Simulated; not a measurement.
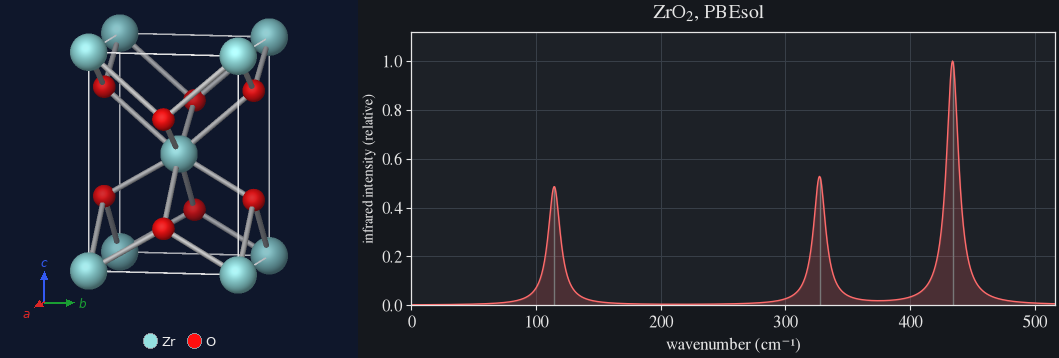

The plot gives the computed infrared spectrum of the zone-centre phonons for ZrO₂, space group P4_2/nmc (No. 137) (cell built by us, not taken from a database). Lines are broadened by Lorentzians of 12 cm⁻¹ full width; the spectrum is scaled to its strongest line. These are zero-field (TO) frequencies; inactive modes don't show. The conventional cell is drawn beside the plot.

Starting cell:
```xyz
6
Lattice="3.5845 0.0000 0.0000 0.0000 3.5845 0.0000 0.0000 0.0000 5.1772" Properties=species:S:1:pos:R:3 pbc="T T T"
Zr    1.7922    1.7922    2.5886
Zr    0.0000    0.0000    0.0000
O     0.0000    1.7922    3.6317
O     1.7922    0.0000    4.1341
O     1.7922    0.0000    1.5455
O     0.0000    1.7922    1.0431
```

Computed with an electronic-structure code: perturbation theory at the zone centre of a relaxed insulator, optical modes (intensities summed over a level), dielectric tensors and Born charges, a negative frequency is imaginary, spin-unpolarised plane waves. Level: PBEsol.

- periodic directions: 3
- potentials: PAW
- wave cutoff: 420 eV
- k mesh: 6×6×4

> Which are the strongest infrared lines?

The strongest infrared line is at 434.2 cm⁻¹, followed by 327.5 (53 % of it) and 114.6 (49 % of it).

Keep in mind: empty bands loosely converged; reference bands not vouched for.

Run time: the PBEsol phonon run behind this took 2.1 min on one NVIDIA H100 GPU, with 2 threads of AMD EPYC 7R13 (Zen 3). The host was shared, so the time is rough. The program was a development build.
